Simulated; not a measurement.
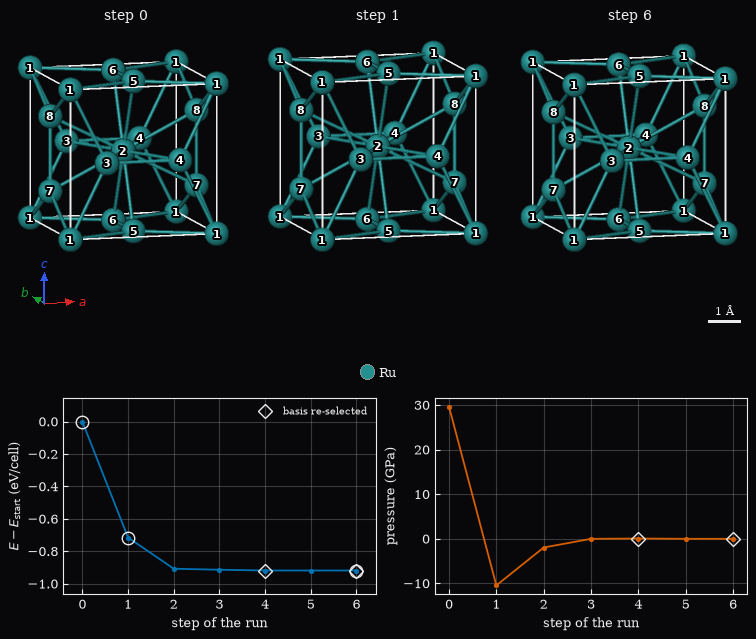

Frames of a relaxation of a crystal of Ru (a generated structure, set up in Pm-3n), marked on the history of the run. A ball-and-stick model of the cell of the calculation, seen slightly off an axis.

Phase: A15.

Level of theory: DFT, BLYP, plane waves (420 eV) with PAW, scalar-relativistic.

The input:
```yaml
crystal:
  lattice:
    - [4.7686371176, 0.0, 0.0]
    - [0.0, 4.7686371176, 0.0]
    - [0.0, 0.0, 4.7686371176]
  atoms:
    - { symbol: Ru, position: [0.0, 0.0, 0.0] }
    - { symbol: Ru, position: [0.5, 0.5, 0.5] }
    - { symbol: Ru, position: [0.25, 0.0, 0.5] }
    - { symbol: Ru, position: [0.75, 0.0, 0.5] }
    - { symbol: Ru, position: [0.5, 0.25, 0.0] }
    - { symbol: Ru, position: [0.5, 0.75, 0.0] }
    - { symbol: Ru, position: [0.0, 0.5, 0.25] }
    - { symbol: Ru, position: [0.0, 0.5, 0.75] }
hamiltonian:
  xc: blyp
  pseudopotentials:
    kind: paw
    paw:
      Ru: "pseudopotentials/Ru.paw"
basis:
  ecutwfc: 420
  fft_grid_basis: typed
kpoints:
  mp_grid: { grid: [6, 6, 6], shift: [0, 0, 0] }
magnetization:
  spin_polarized: false
scf:
  occupations: { method: fermi_dirac, width: 0.1 }
relax:
  max_steps: 60
  f_tol: 0.01
  cell: {}
```

Launched with:
```bash
dft run input.yaml --threads 4 --pin off --max-ram 8192MiB --backend cpu --events-out ev --progress --plain --runs-dir out
```

### What happens along the run?

No atom moves by more than 0.005 Å relative to the cell. Cell: a = b = c 4.769 → 4.923 Å (+3.2 %). Volume +10.1 %. Near-neighbour distances that change, for instance: Ru1–Ru3 2.666 → 2.752 Å, Ru3–Ru4 2.384 → 2.462 Å. The space group stays Pm-3n (No. 223). Over 4 accepted moves (6 points after the start) the energy falls by 0.918 eV per cell of the calculation. All forces vanish by symmetry, so only the cell relaxes. The pressure goes from 29.63 to 0.00 GPa. The SCF was repeated twice at an unchanged geometry on a basis and grid sized afresh for the cell, which shifted the energy by 4.8 meV per cell of the calculation at most. From step 0 to 1: volume +15.3 %, energy −0.715 eV per cell of the calculation. From step 1 to 6: volume −4.6 %, energy −0.203 eV per cell of the calculation.

Run time: the BLYP relaxation behind this (8 atoms in its input) took 14 s (wall time) on 4 threads of Arm Neoverse V2, with a peak memory of 0.56 GiB. The host was shared with other jobs. The program was a development build.
